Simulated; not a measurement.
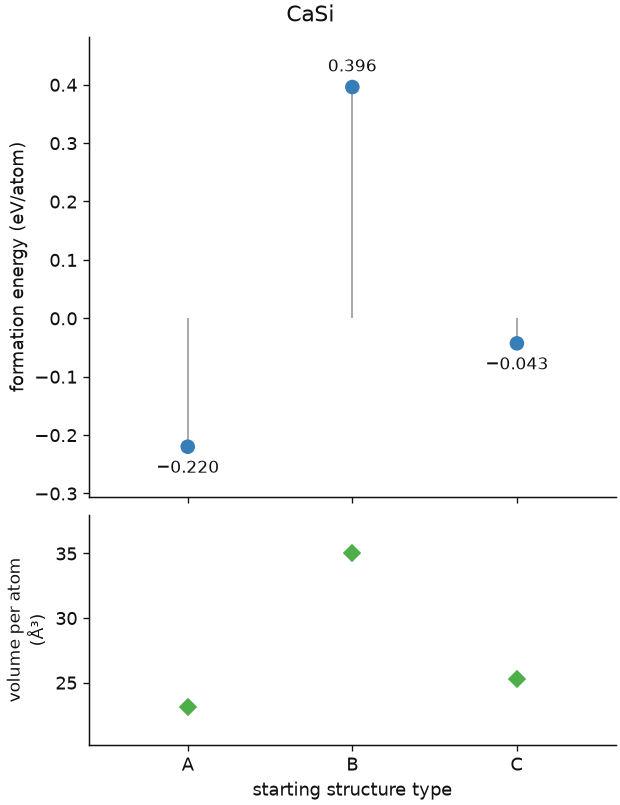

The picture above shows the formation energy of each starting structure type, with the volume per atom below, for CaSi. The labels are replaced by letters. In alphabetical order the cases are: caesium chloride type; nickel arsenide type; wurtzite type.

Calculation: a formula put on the sites of a structure type, uncorrected energy per atom over the elements' standard states (H N O F Cl as gases), plane-wave PAW DFT, cell and atoms relaxed at 0 K and 0 GPa, spin start parallel or as listed, metals to 4 meV/atom. Level: PBE, no spin polarisation.

| setting | value |
| --- | --- |
| wave cutoff | 420 eV |

The names give the starting types; a cell can relax into another structure.

**Which letter stands for which starting structure type?**

A: caesium chloride type (−0.220 eV/atom); B: wurtzite type (0.396 eV/atom); C: nickel arsenide type (−0.043 eV/atom).

Time and hardware: 3 timed runs behind this (PBE cell relaxation; inputs of 2 to 4 atoms) needed 29 to 48 s of wall time each, on one thread of Intel Xeon Platinum 8259CL (Skylake/Cascade Lake). The hosts were shared, and the program was a development build.
